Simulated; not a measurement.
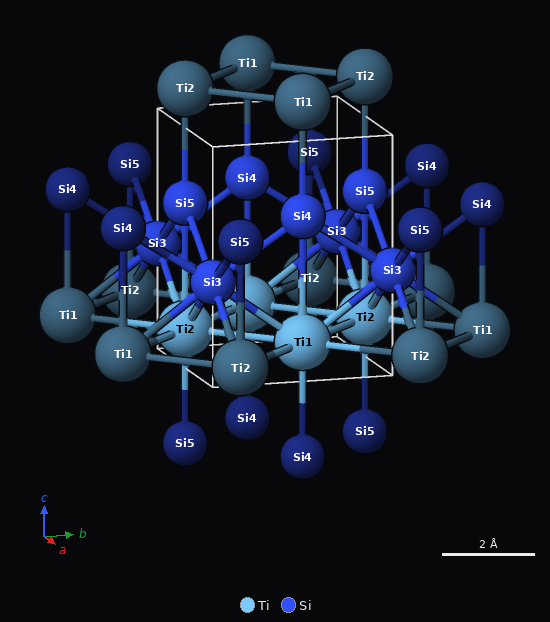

Fig. 1: The structure (ball-and-stick view of the cell of the calculation, seen slightly off an axis; neighbours outside the cell are drawn fainter; atoms are numbered from 1 in the order of the input). An atom can appear more than once, as a periodic image.

## Two runs on Ti$_{2}$Si$_{3}$

System: Ti$_{2}$Si$_{3}$ (5 atoms in the cell).
Method of run 1: DFT PBE, scalar-relativistic, plane waves, PAW, spin-polarised.

The structure was made by a generator, so it may or may not be a known phase. Text and figures count atoms from 1; the logs count them from 0 in places.

## Input file, run 1
```yaml
crystal:
  lattice:
    - [4.1041525018, 0.0, 0.0]
    - [0.0, 4.1041525018, 0.0]
    - [0.0, 0.0, 5.3741598433]
  atoms:
    - { symbol: Ti, position: [0.0, 0.5, 0.1630338925], spin: 1.0 }
    - { symbol: Ti, position: [0.5, 0.0, 0.1630338925], spin: 1.0 }
    - { symbol: Si, position: [0.0, 0.0, 0.4377380207] }
    - { symbol: Si, position: [0.0, 0.5, 0.6867631972] }
    - { symbol: Si, position: [0.5, 0.0, 0.6867631972] }
basis:
  ecutwfc: 420
kpoints:
  mp_grid: { grid: [4, 4, 4] }
hamiltonian:
  xc: pbe
scf:
  occupations: { method: gaussian, width: 0.1 }
  lower_state_search: "off"
output:
  forces: true
  stress: true
  eigenvalues: true
  populations: true
magnetization:
  spin_polarized: true
```

Command:
```bash
dft run input.yaml --threads 1 --pin off --max-ram 2560MiB --backend cpu --events-out ev --progress --plain --runs-dir out
```

Hardware: 1 thread of Intel Xeon @ 2.50GHz (Skylake/Cascade Lake), 189 GiB of memory available, shared host.

## Output, shortened to warnings, some set-up lines, iterations and results (run 1)
```
WARN: the starting moments were not kept: the SCF closed with an absolute magnetisation of 5.7e-5 μB, where they sum to 2 μB in size (2 sites). That is at most 0.1 of that sum. Measured as dr2_m measures the in/out step, that magnetisation stands 3.4e-10 eV from none, at or under the dr2_threshold of 1.0e-7 eV: it is no larger than a step whose dr2_m would equal this threshold. The system may …
Basis set: ecut = 420 eV, 1785 PW (Γ), exchange–correlation on 60×60×72 points (8 copies of the dense FFT grid, shifted against one another)
Symmetry: 8 space group operations
k-points: 18 of 64 (time reversal used)
Initial density: superposition of atomic densities (chi_scale 0.1, normalization cell)
[...]
SCF iter   1: F=—  HF=-6905.652238 eV  |F-HF|=—  |Δ(HF+E_count)|=         —  Δρ=3.30e-2 (↑3.30e-2 ↓2.90e-2)  dr2=3.39e0  dr2_m=4.72e-1  M=1.247 μB ∫|m|=1.290 μB  β_m=0.30  …
SCF iter   2: F=—  HF=-6905.381699 eV  |F-HF|=—  |Δ(HF+E_count)|=   2.71e-1  Δρ=2.53e-2 (↑2.53e-2 ↓2.19e-2)  dr2=1.92e0  dr2_m=2.75e-1  M=1.178 μB ∫|m|=1.218 μB  β_m=0.30  …
SCF iter   3: F=—  HF=-6904.993999 eV  |F-HF|=—  |Δ(HF+E_count)|=   3.88e-1  Δρ=1.46e-2 (↑1.44e-2 ↓1.46e-2)  dr2=3.67e-2  dr2_m=1.66e-1  M=1.078 μB ∫|m|=1.105 μB  β_m=0.30  …
SCF iter   4: F=—  HF=-6905.013451 eV  |F-HF|=—  |Δ(HF+E_count)|=   1.95e-2  Δρ=1.15e-2 (↑1.15e-2 ↓1.12e-2)  dr2=1.99e-2  dr2_m=1.02e-1  M=1.018 μB ∫|m|=1.044 μB  β_m=0.30  …
SCF iter   5: F=—  HF=-6905.025331 eV  |F-HF|=—  |Δ(HF+E_count)|=   1.19e-2  Δρ=8.65e-3 (↑8.50e-3 ↓8.65e-3)  dr2=2.24e-3  dr2_m=6.07e-2  M=0.983 μB ∫|m|=1.007 μB  β_m=0.30  …
[... 11 lines ...]
SCF iter  17: F=—  HF=-6905.059488 eV  |F-HF|=—  |Δ(HF+E_count)|=   1.26e-6  Δρ=8.05e-6 (↑6.49e-6 ↓8.05e-6)  dr2=8.36e-8  dr2_m=3.13e-8  M=0.004 μB ∫|m|=0.004 μB  β_m=0.97  …
SCF iter  18: F=-6905.059488 eV  HF=-6905.059488 eV  |F-HF|=4.60e-8  |Δ(HF+E_count)|=   2.43e-7  Δρ=3.56e-6 (↑3.56e-6 ↓3.54e-6)  dr2=7.24e-8  dr2_m=9.05e-10  M=0.000 μB …
SCF iter  19: F=-6905.059488 eV  HF=-6905.059488 eV  |F-HF|=8.97e-10  |Δ(HF+E_count)|=   1.46e-8  Δρ=5.57e-7 (↑5.36e-7 ↓5.57e-7)  dr2=1.68e-9  dr2_m=5.13e-11  M=-0.000 μB …
SCF iter  20: F=-6905.059488 eV  HF=-6905.059488 eV  |F-HF|=1.55e-11  |Δ(HF+E_count)|=  1.73e-10  Δρ=1.41e-7 (↑1.21e-7 ↓1.41e-7)  dr2=2.91e-11  dr2_m=8.80e-12  M=-0.000 μB …
SCF 1 converged in 20 iterations: F = -6905.059488 eV  dr2 = 2.91e-11
SCF converged after 20 iterations
Magnetization: -0.0001 μB (18.0000 up, 18.0000 down)
Absolute magnetization: 0.0001 μB (∫|ρ↑−ρ↓|, with the PAW one-centre terms)
Spin contamination: 0.0000 ħ² per cell (⟨S²⟩ above its minimum at these occupations)
Per-site moments (μB) at R_I (Å): [(-1.4854913172711505e-5, 1.0427760238638615), (-1.4854913172632295e-5, 1.0427760238638615), (-1.2250051661424784e-6, 1.0105885295588484), (-7.318290355696766e-7, 1.0105885295588484), (-7.318290355717577e-7, 1.0105885295588484)]
Free energy (F): -6905.059488 eV
Harris-Foulkes:  -6905.059488 eV  (|F-HF|=1.55e-11)
Internal energy: -6905.026141 eV  (E = F + TS)
E sigma→0 (E₀):  -6905.042815 eV
Entropy (-TS):   -0.033347 eV (-6.669 meV/atom)
Fermi energy:    9.602355 eV
--- Per-component energies (eV) ---
  E_band       = -355.471470
  E_kinetic    = 666.698146
  E_local      = -2506.174189  (includes V_loc(G=0)·N_el)
  E_nonlocal   = 96.188740
  E_hartree    = 1061.079170
  E_xc         = -360.835787
  E_vxc        = -384.469425  (∫ρ·V_xc dr)
  E_paw        = -3633.586144  (= ΣΔE_a)
  E_vpaw       = -349.873396  (= ΣTr[D̂ρ^β])
  E_aug_tail   = 0.000263  (compensation charges beyond the density's cutoff)
  E_ewald      = -2228.396341
  E_smearing   = -0.033347  (= −TS)
  E_closure    = 0.000000  (closes the sum)
  Σ components = -6905.059488   (vs F -6905.059488, Δ=0.00e0)
--- Forces (eV/Å), atoms counted from 1 ---
  atom   1  Ti    -0.00000000     0.00000000    -0.01243565
  atom   2  Ti     0.00000000     0.00000000    -0.01243565
  atom   3  Si    -0.00000000     0.00000000     0.02634020
  atom   4  Si    -0.00000000     0.00000000    -0.00073611
  atom   5  Si     0.00000000     0.00000000    -0.00073611
  max |Σ_I F_I| component: 3.32e-6 eV/Å
--- Stress (GPa, compression-positive) ---
        0.035480       0.000000       0.000000
        0.000000       0.035480       0.000000
        0.000000       0.000000      -0.066327
  P = ⅓ Tr σ = 0.0015 GPa (0.015 kbar)
--- Löwdin populations: 5 sites ---
  site symbol       q [e]    m [muB]
     0     Ti     11.5777    -0.0000
     1     Ti     11.5777    -0.0000
     2     Si      4.1836    -0.0000
     3     Si      4.1034    -0.0000
     4     Si      4.1034    -0.0000
  spilling = 0.012616 (of n_electrons = 36.000000)
```

For run 2 the input was changed thus:
```diff
-    - [4.1041525018, 0.0, 0.0]
-    - [0.0, 4.1041525018, 0.0]
-    - [0.0, 0.0, 5.3741598433]
+    - [4.17905371, 0.0, 0.0]
+    - [0.0, 4.17905371, 0.0]
+    - [0.0, 0.0, 5.23854159]
-    - { symbol: Ti, position: [0.0, 0.5, 0.1630338925], spin: 1.0 }
-    - { symbol: Ti, position: [0.5, 0.0, 0.1630338925], spin: 1.0 }
-    - { symbol: Si, position: [0.0, 0.0, 0.4377380207] }
-    - { symbol: Si, position: [0.0, 0.5, 0.6867631972] }
-    - { symbol: Si, position: [0.5, 0.0, 0.6867631972] }
+    - { symbol: Ti, position: [0.0, 0.5, 0.15546914] }
+    - { symbol: Ti, position: [0.5, 0.0, 0.15546914] }
+    - { symbol: Si, position: [0.0, 0.0, 0.35567994] }
+    - { symbol: Si, position: [0.0, 0.5, 0.73535699] }
+    - { symbol: Si, position: [0.5, 0.0, 0.73535699] }
-  populations: true
-magnetization:
-  spin_polarized: true
```

Predict how the results change.

With the same functional and potentials, run 2 lies 460.6 meV per atom higher. The pressure goes from 0.00 to 10.49 GPa. The largest force goes from 0.026 to 4.441 eV/Å. The volume per atom goes from 18.10 to 18.30 Å³. The SCF takes 7 iterations against 20. The plane waves at Γ go from 1785 to 1769. On the same kind of shared host run 2 took about 0.22 times as long. The two runs start from different initial densities, which also moves the count.

## Output, shortened to warnings, some set-up lines, iterations and results (run 2)
```
Basis set: ecut = 420 eV, 1769 PW (Γ), exchange–correlation on 60×60×72 points (8 copies of the dense FFT grid, shifted against one another)
Symmetry: 8 space group operations
k-points: 18 of 64 (time reversal used)
Initial density: superposition of atomic densities (neutral atoms: chi_scale 0, normalization atom), corrected by the library's trained network
[...]
SCF iter   1: F=—  HF=-6902.773450 eV  |F-HF|=—  |Δ(HF+E_count)|=         —  Δρ=6.08e-3  dr2=1.09e-1  ethr=1.77e-3  ⟨swp⟩=5.2  Hψ=1955  notcnv=0
SCF iter   2: F=—  HF=-6902.762354 eV  |F-HF|=—  |Δ(HF+E_count)|=   1.11e-2  Δρ=3.29e-3  dr2=3.19e-2  ethr=3.02e-4  ⟨swp⟩=1.1  Hψ=559  notcnv=0
SCF iter   3: F=—  HF=-6902.756934 eV  |F-HF|=—  |Δ(HF+E_count)|=   5.42e-3  Δρ=6.17e-4  dr2=8.84e-4  ethr=8.87e-5  ⟨swp⟩=2.1  Hψ=524  notcnv=0
SCF iter   4: F=—  HF=-6902.756762 eV  |F-HF|=—  |Δ(HF+E_count)|=   1.72e-4  Δρ=1.96e-4  dr2=6.50e-5  ethr=2.46e-6  ⟨swp⟩=2.0  Hψ=572  notcnv=0
SCF iter   5: F=—  HF=-6902.756655 eV  |F-HF|=—  |Δ(HF+E_count)|=   1.06e-4  Δρ=6.92e-5  dr2=5.83e-6  ethr=1.80e-7  ⟨swp⟩=2.1  Hψ=561  notcnv=0
SCF iter   6: F=—  HF=-6902.756656 eV  |F-HF|=—  |Δ(HF+E_count)|=   7.66e-7  Δρ=2.06e-5  dr2=7.07e-7  ethr=1.62e-8  ⟨swp⟩=2.1  Hψ=573  notcnv=0
SCF iter   7: F=-6902.756656 eV  HF=-6902.756656 eV  |F-HF|=3.43e-9  |Δ(HF+E_count)|=   5.85e-8  Δρ=5.77e-6  dr2=4.77e-8  ethr=2.78e-10  ⟨swp⟩=5.7  Hψ=1692  notcnv=0
SCF 1 converged in 7 iterations: F = -6902.756656 eV  dr2 = 4.77e-8
SCF converged after 7 iterations
Free energy (F): -6902.756656 eV
Harris-Foulkes:  -6902.756656 eV  (|F-HF|=3.43e-9)
Internal energy: -6902.716415 eV  (E = F + TS)
E sigma→0 (E₀):  -6902.736536 eV
Entropy (-TS):   -0.040241 eV (-8.048 meV/atom)
Fermi energy:    9.140487 eV
--- Per-component energies (eV) ---
  E_band       = -358.482133
  E_kinetic    = 671.892250
  E_local      = -2636.968686  (includes V_loc(G=0)·N_el)
  E_nonlocal   = 98.994304
  E_hartree    = 1122.612205
  E_xc         = -361.985095
  E_vxc        = -385.845964  (∫ρ·V_xc dr)
  E_paw        = -3634.740358  (= ΣΔE_a)
  E_vpaw       = -351.773109  (= ΣTr[D̂ρ^β])
  E_aug_tail   = 0.000246  (compensation charges beyond the density's cutoff)
  E_ewald      = -2162.521282
  E_smearing   = -0.040241  (= −TS)
  E_closure    = -0.000000  (closes the sum)
  Σ components = -6902.756656   (vs F -6902.756656, Δ=0.00e0)
--- Forces (eV/Å), atoms counted from 1 ---
  atom   1  Ti    -0.00000000     0.00000000     2.50322097
  atom   2  Ti    -0.00000000     0.00000000     2.50322097
  atom   3  Si    -0.00000000     0.00000000     3.87541300
  atom   4  Si     0.00000000     0.00000000    -4.44095067
  atom   5  Si     0.00000000     0.00000000    -4.44095067
  max |Σ_I F_I| component: 4.64e-5 eV/Å
--- Stress (GPa, compression-positive) ---
        5.145924       0.000000       0.000000
        0.000000       5.145924       0.000000
        0.000000       0.000000      21.176723
  P = ⅓ Tr σ = 10.4895 GPa (104.895 kbar)
```

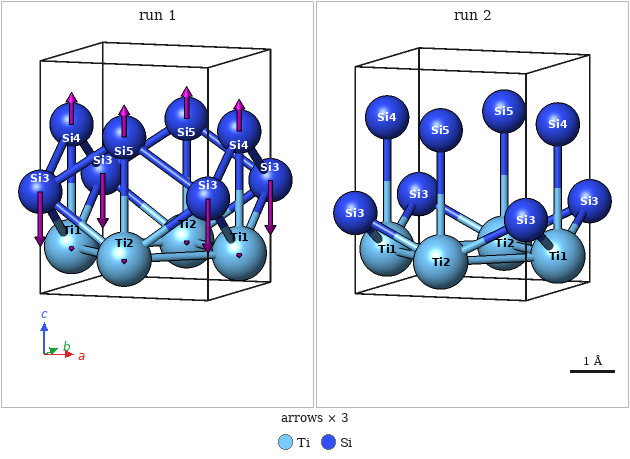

Fig. 2: The two input geometries at one scale (ball-and-stick view of the cell of the calculation, seen slightly off an axis). The pink arrows on the first give the shifts of the atoms relative to the cell, with their mean removed, magnified 3 times. The largest move relative to the cell is that of Si3, 0.43 Å. Largest moves by element: Si 0.43 Å, Ti 0.04 Å. (The mean shift of all atoms is removed.) Cell: a = b 4.104 → 4.179 Å (+1.8 %), c 5.374 → 5.239 Å (−2.5 %). Volume +1.1 %. Among the contacts that change: Si3–Si4 2.450 → 2.885 Å, Ti1–Si4 2.560 → 2.201 Å, Ti1–Si3 2.528 → 2.338 Å, Ti1–Ti2 2.902 → 2.955 Å.

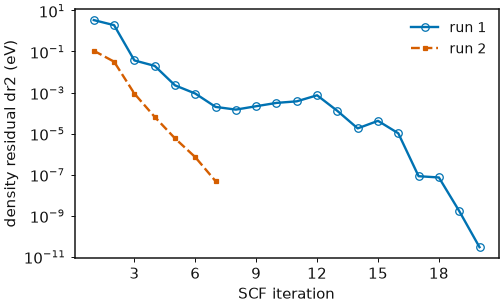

Fig. 3: Convergence of the two runs: density residual dr2 against the SCF iteration. Run 1 takes 20 iterations in all, and run 2 takes 7.

## The two runs side by side

```csv
quantity,run 1,run 2
outcome,converged,converged
free energy per atom (eV),−1381.0119,−1380.5513
"energy per atom, smearing taken to zero (eV)",−1381.0086,−1380.5473
gap on the mesh (eV),0.00,0.00
net moment of the cell (μB),0.00,–
absolute moment of the cell (μB),0.00,–
pressure (GPa),0.00,10.49
volume per atom (Å³),18.10,18.30
largest force (eV/Å),0.026,4.441
SCF iterations,20,7
irreducible k-points,18,18
plane waves at Γ,1785,1769
wall time (shared host),30 s,6.5 s
```

For run 1: Warnings: starting moments were lost or changed.
